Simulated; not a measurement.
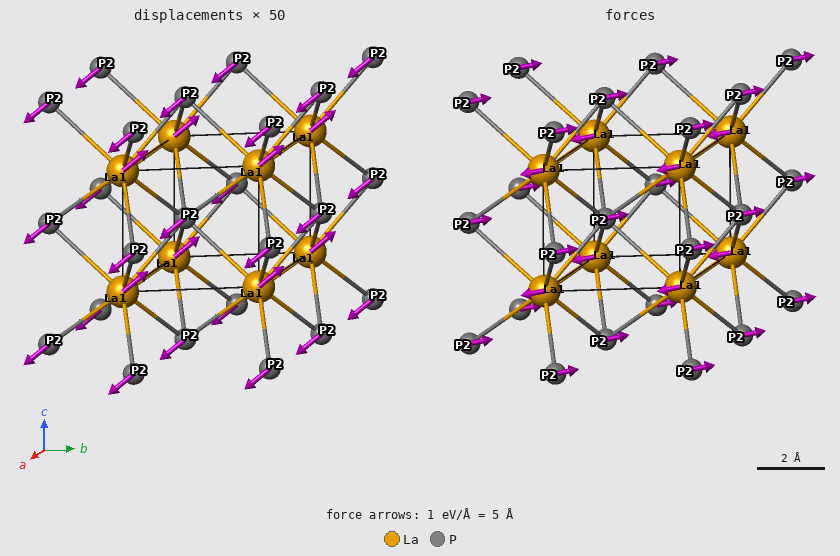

Left: crystalline LaP (built on the WC type), with purple arrows for the displacements applied to it (without the part that the change of the cell carries along). Right: the displaced structure with the computed forces. Besides, the cell is strained by +1.1 % roughly along [2 3 −1], −0.4 % along [1 1 2], −1.3 % along [3 −1 −1] (volume −0.6 %). A ball-and-stick model of the cell of the calculation, seen slightly off an axis.

The calculation used an electronic-structure code, DFT r2SCAN, scalar-relativistic, plane waves, PAW. (plane-wave cutoff 500 eV; k-point mesh 10 × 10 × 10; occupations gaussian; smearing width 0.05 eV; no spin polarisation)

**Where do the forces point?**

Atoms are displaced by 0.02 Å relative to the cell: La1 0.02 Å along [0 1 1], P2 0.02 Å along [0 −1 −1]. No relaxation follows. It costs 3.1 meV per atom. Pressure: 0.1 GPa before, 0.6 GPa after. The principal stresses (compression positive) are 1.4 GPa roughly along [3 −1 0], 0.7 GPa roughly along c, −0.4 GPa roughly along [2 3 0]. The largest forces, 0.15 eV/Å, act on La1 and P2; on La1 it points roughly along [0 −3 −1]. The gap on the k-mesh goes from 0.05 to 0.15 eV. Among the bonded contacts that change: La–P 3.046 → 2.977 to 3.081 Å. The space group (tolerance 0.01 Å) goes from P-6m2 (No. 187) to P1 (No. 1). The forces point mostly back against the displacements (cosine −0.87).

Wall times with 2 atoms in the input: r2SCAN fixed-volume relaxation, 15 s; r2SCAN single point, 41 s. They ran on 2 threads of Arm Neoverse V2. Launch command: `dft run input.yaml --threads 2 --pin off --max-ram 2662MiB --backend cpu --events-out ev --progress --plain --runs-dir out`. Each time covers all that its run computed. The hosts were shared with other jobs. The program was a development build.
